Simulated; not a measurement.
**AlNi3: density, localisation and related maps**

The calculation's input:

```
crystal:
  lattice:
    - [2.6204992196, 0.0, 0.0]
    - [-1.3102496098, 2.2694188948, 0.0]
    - [0.0, 0.0, 7.8470258161]
  atoms:
    - { symbol: Al, position: [0.3333333333, 0.6666666667, 0.0] }
    - { symbol: Ni, position: [0.3333333333, 0.6666666667, 0.5], spin: -0.43 }
    - { symbol: Ni, position: [0.6666666667, 0.3333333333, 0.2447537539] }
    - { symbol: Ni, position: [0.6666666667, 0.3333333333, 0.7552462461] }
basis:
  ecutwfc: 420
kpoints:
  mp_grid: { grid: [24, 24, 6] }
  band_path:
    path:
      - [[0.0, 0.0, 0.0], [0.5, 0.0, 0.0], [0.33333333, 0.33333333, 0.0], [0.0, 0.0, 0.0], [0.0, 0.0, 0.5], [0.5, 0.0, 0.5], [0.33333333, 0.33333333, 0.5], [0.0, 0.0, 0.5]]
      - [[0.5, 0.0, 0.5], [0.5, 0.0, 0.0]]
      - [[0.33333333, 0.33333333, 0.5], [0.33333333, 0.33333333, 0.0]]
    npoints: 14
hamiltonian:
  xc: pbe
scf:
  occupations: { method: gaussian, width: 0.1 }
  n_extra_bands: 10
output:
  forces: true
  stress: true
  eigenvalues: true
  populations: true
  dos: { projected: true, de: 0.02, nscf_kmesh: { grid: [29, 29, 8] } }
  bader: true
  write_density: true
  write_potential: true
  elf: true
  volumetric_format: npy
magnetization:
  spin_polarized: true
checkpoint:
  read: start.run
  write: ck
  compress: false
  write_wavefunctions: false
  write_every: 100000
```

Run with:

```sh
dft run input.yaml --threads 1 --pin off --max-ram 2560MiB --backend cpu --events-out ev --progress --plain --runs-dir out
```

Below, planes, directions and counts refer to the conventional cell (a = 2.62 Å, b = 2.62 Å, c = 7.85 Å, α = 90.00°, β = 90.00°, γ = 120.00°).

Space group P-6m2; a structure generated by program, which may or may not match a known phase; spin-polarised.

Method: DFT PBE, scalar-relativistic, plane waves, PAW.

The density is the valence pseudo-density of a PAW calculation; it isn't the true density close to the nuclei.

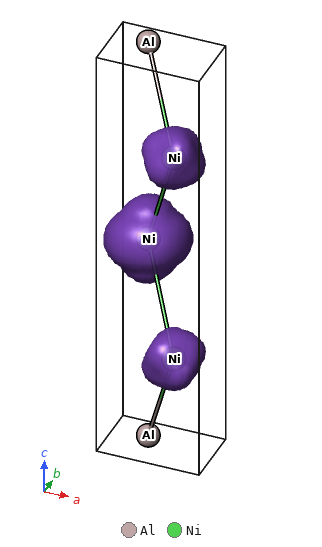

Figure 1. Isosurface of the spin density (up minus down) at −0.02 e/Å³ (purple), seen slightly off an axis. Sticks mark near contacts.

**Which atoms carry the moments, and with what signs?**

The largest spin moments sit on Ni: −0.4 μB in one cell of 4 atoms: parallel main moments, as they must be, since the calculation's own cell holds one magnetic site. The cell of the calculation (4 atoms) carries 0.5 μB of net spin moment.

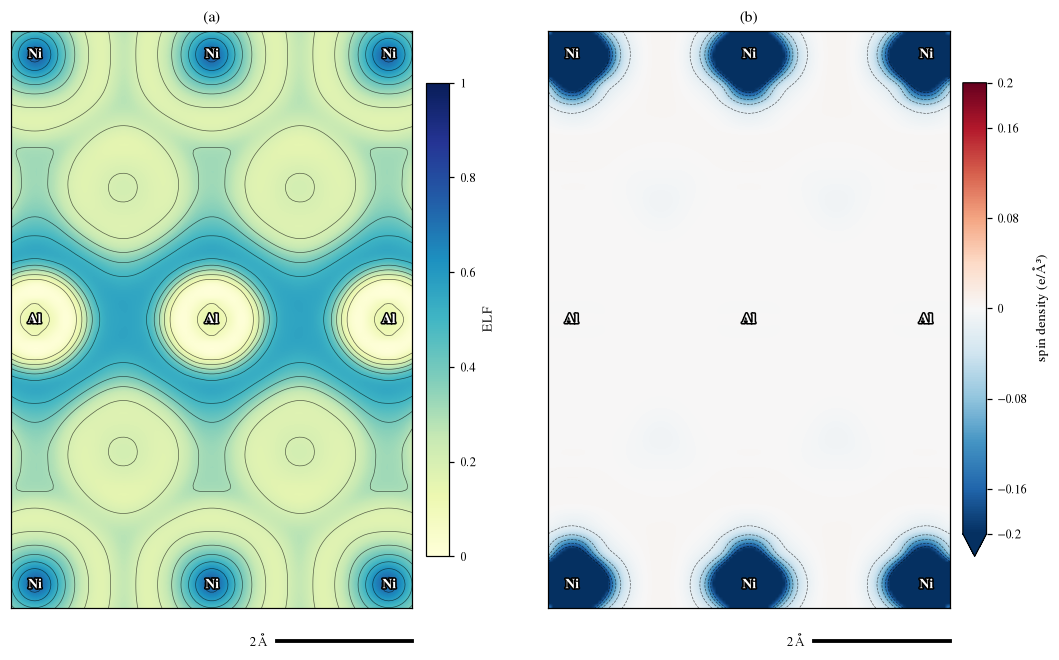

Figure 2. (a) electron localisation function; (b) spin density on the (010) plane of the conventional cell.

**What does the map show?**

- The plane passes through Al and Ni nuclei.
- Atoms just off the plane (Ni, 0.8 Å away) can leave unmarked features too.
- Al–Al (2.62 Å): the ELF reaches about 0.55 near the midpoint.
- Ni–Ni (2.62 Å): the ELF is about 0.25 at the midpoint (no shared electron pair shows on this line).
- The features right at Ni lie inside the PAW spheres, where the map follows smoothed inner orbitals and isn't to be read closely.

**What Bader charges does the calculation give?**

Electrons move from Al towards Ni. Bader charges: Al +1.64 and Ni −0.81 to −0.03 e.

**Does the calculation make it a metal, or give it a gap?**

It is gapless in this calculation (a metal or semimetal).

The run behind this (4 atoms in its input, 3 SCF iterations) needed 4.7 min of wall time on one thread of Arm Neoverse V1, with a peak memory of 0.85 GiB. The host was shared with other jobs. The program was a development build.
